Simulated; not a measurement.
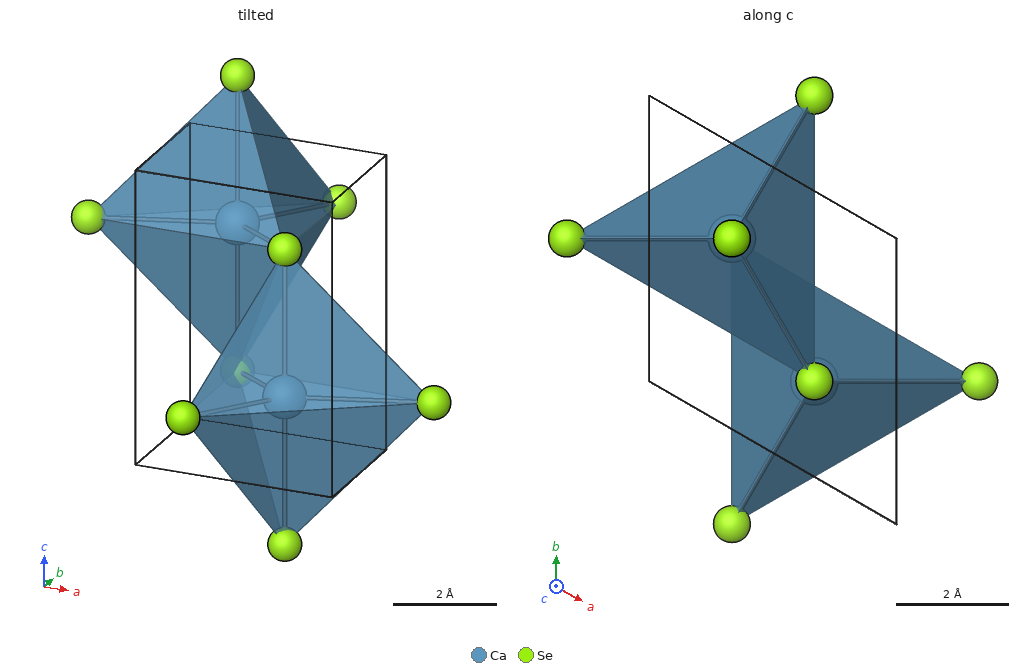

Polyhedral model, viewed slightly off an axis and along the c axis. One conventional unit cell is outlined, and atoms on its boundary appear in each equivalent place. Some atoms of the next cells are drawn as well.

CaSe, space group P6_3/mmc (No. 194), a = 5.131 Å, b = 5.131 Å, c = 5.833 Å, α = 90.00°, β = 90.00°, γ = 120.00°. The model was built from a structure type filled with these elements by a generator (whether the compound takes this form wasn't checked). The cell was then strained or its atoms displaced on purpose. An electronic-structure calculation with the program was run on it.

This one geometry was computed with an electronic-structure code (DFT, plane waves, PAW) at three levels of theory: PBE, HSE06 and r2SCAN. It was relaxed with r2SCAN and then strained.

### How does the band gap change with the level of theory?

PBE: a gap of 2.47 eV, direct; r2SCAN: a gap of 2.93 eV, direct; HSE06: a gap of 3.31 eV, direct.

### Collect the results in a table.

| level | cutoff (eV) | k-mesh of the run's cell | gap (eV) | pressure (GPa) |
| --- | --- | --- | --- | --- |
| PBE | 420 | 6×6×4 | 2.47 | -0.8 |
| HSE06 | 420 | 6×6×4 | 3.31 | -1.1 |
| r2SCAN | 500 | 6×6×4 | 2.93 | -1.3 |

Gaps are taken on the k-mesh, the band path or extra points of each run.

Wall-clock times with 4 atoms in the input: PBE single point, 11 s; r2SCAN single point, 23 s; HSE06 single point, 12 min. They ran on 2 threads (processor not recorded). Launch command: `dft run input.yaml --threads 2 --pin off --max-ram 2211MiB --backend cpu --events-out ev --progress --plain --runs-dir out`. This isn't a like-for-like benchmark. The program was a development build.
